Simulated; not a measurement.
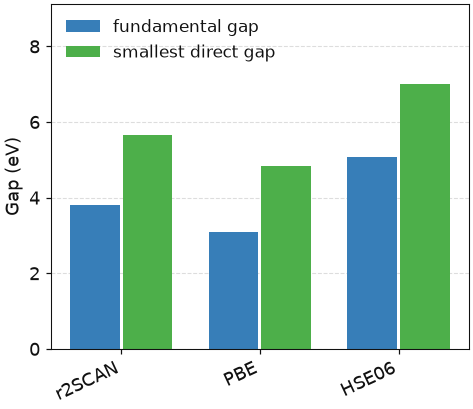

Gaps of KCdF₃, space group P4/mmm, 5 atoms in the cell, cubic perovskite type, epitaxial (xy) strain +0.5%, at several levels of theory on one cell (plane waves and PAW; edges over the mesh and the special points).

Q: How does the gap depend on the level, and does its kind change?

A: In rising order: PBE 3.09 eV, r2SCAN 3.81 eV and HSE06 5.08 eV. It is indirect at every level.

Timing: 3 timed runs behind this (inputs of 5 atoms) took 7.5 s to 2.4 min of wall time each, on 2 threads (processor not recorded). The program was a development build.
